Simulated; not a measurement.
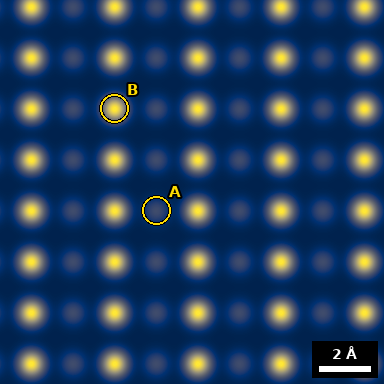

HAADF-like image of HgSe (Fm-3m, No. 225) along [211]. The image is simulated as a sum over atoms of Z^1.7, blurred by a 0.80 Å probe (no channelling). Structure: the geometry given to an electronic-structure calculation, possibly off equilibrium; the starting structure was generated, so it need not be a known form of this composition.

```
Hg Se
1.0
     5.66307    0.00000    0.00000
     0.00000    5.66307    0.00000
     0.00000    0.00000    5.66307
Hg Se
4 4
Cartesian
  2.8315 0.0000 0.0000
  2.8315 2.8315 2.8315
  0.0000 0.0000 2.8315
  0.0000 2.8315 0.0000
  0.0000 0.0000 0.0000
  0.0000 2.8315 2.8315
  2.8315 0.0000 2.8315
  2.8315 2.8315 0.0000
```

Question: What lies under each ring?

Answer: A: Se (1 Se per 6.94 Å along the beam; about 25 % of the brightest peak). B: Hg (1 Hg per 6.94 Å along the beam; the brightest kind). Brightness is counted from the darkest point of the image.

Timing: the PBEsol single point behind this (2 atoms in its input) needed 5 s of wall time on 4 threads (processor not recorded). The program was a development build.
